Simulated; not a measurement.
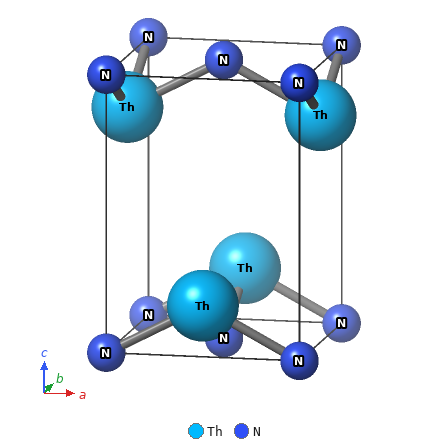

System: ThN, space group P4/nmm (No. 129) (cell built by us, not taken from a database). The picture shows the conventional cell.

Structure:
```cif
data_structure
_symmetry_space_group_name_H-M 'P 1'
_symmetry_Int_Tables_number 1
_cell_length_a 4.1620
_cell_length_b 4.1620
_cell_length_c 5.9666
_cell_angle_alpha 90.000
_cell_angle_beta 90.000
_cell_angle_gamma 90.000
_cell_volume 103.35
loop_
_atom_site_label
_atom_site_type_symbol
_atom_site_fract_x
_atom_site_fract_y
_atom_site_fract_z
_atom_site_occupancy
Th1 Th 0.50000 0.00000 0.18377 1
Th2 Th 0.00000 0.50000 0.81623 1
N1 N 0.00000 0.00000 0.00000 1
N2 N 0.50000 0.50000 0.00000 1
```

Computed with an electronic-structure code: plane-wave density functional theory, PAW datasets, Gaussian smearing 0.05 eV: equation of state, the given cell scaled in volume with shape and atoms relaxed at each volume (as far as symmetry leaves them free); third-order Birch-Murnaghan fit. Level: PBE, no spin polarisation.

| setting | value |
| --- | --- |
| PAW set | soft_2 |
| wave cutoff | 420 eV |
| k mesh | 8×8×6 |
| symmetry use | detected |

V(given) is 25.84 Å³/atom.

Predict the energy above the given cell and pressure against V/V(given). The V/V(given) takes the values 0.945, 0.960, 0.980, 1.000, 1.020, 1.040, 1.070, 1.100.

A third-order Birch–Murnaghan fit gives V0 = 25.80 Å³/atom, B0 = 45.1 GPa and B′ = 4.6. The energy above the given cell is 11.54 meV/atom at V/V(given) 0.945 and 31.28 meV/atom at 1.100; the lowest computed point is at V/V(given) 1.000 (0.00 meV/atom), in a single well. The pressure falls from 2.705 GPa at V/V(given) 0.945 to −3.474 GPa at 1.100, and changes sign near 0.999. The solid is metallic at every point.

| V/V(given) | energy above the given cell (meV/atom) | pressure (GPa) |
| --- | --- | --- |
| 0.945 | 11.54 | 2.705 |
| 0.960 | 5.91 | 1.900 |
| 0.980 | 1.36 | 0.881 |
| 1.000 | 0.00 | −0.069 |
| 1.020 | 1.58 | −0.941 |
| 1.040 | 5.83 | −1.705 |
| 1.070 | 16.44 | −2.690 |
| 1.100 | 31.28 | −3.474 |

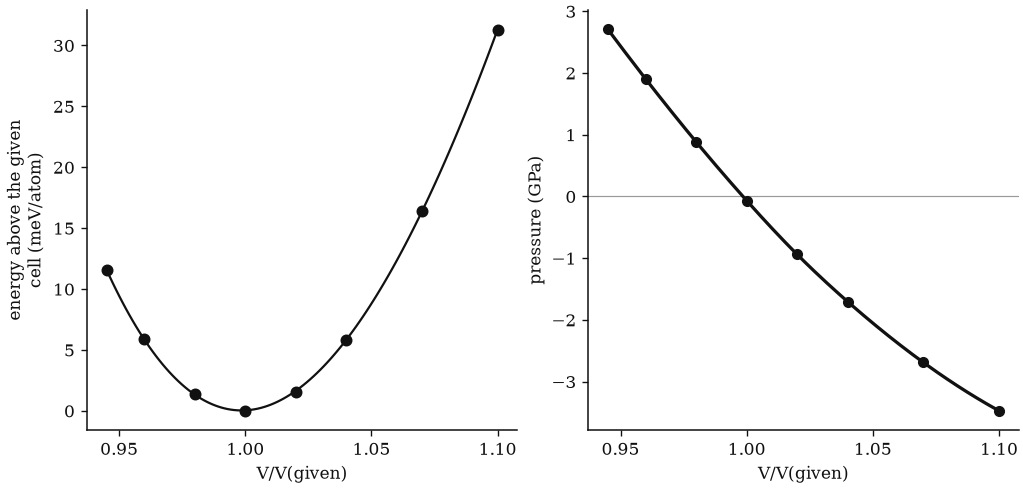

Wall times with 4 atoms in the input, where recorded: PBE fixed-volume relaxation (7 runs), 26 to 32 s each; PBE single point, 41 s. They ran on 2 threads of Arm Neoverse V1. Launch command: `dft run input.yaml --threads 2 --pin off --max-ram 3072MiB --backend cpu --events-out ev --progress --plain --runs-dir out`. Each time covers all that its run computed. The hosts were shared with other jobs. The program was a development build.
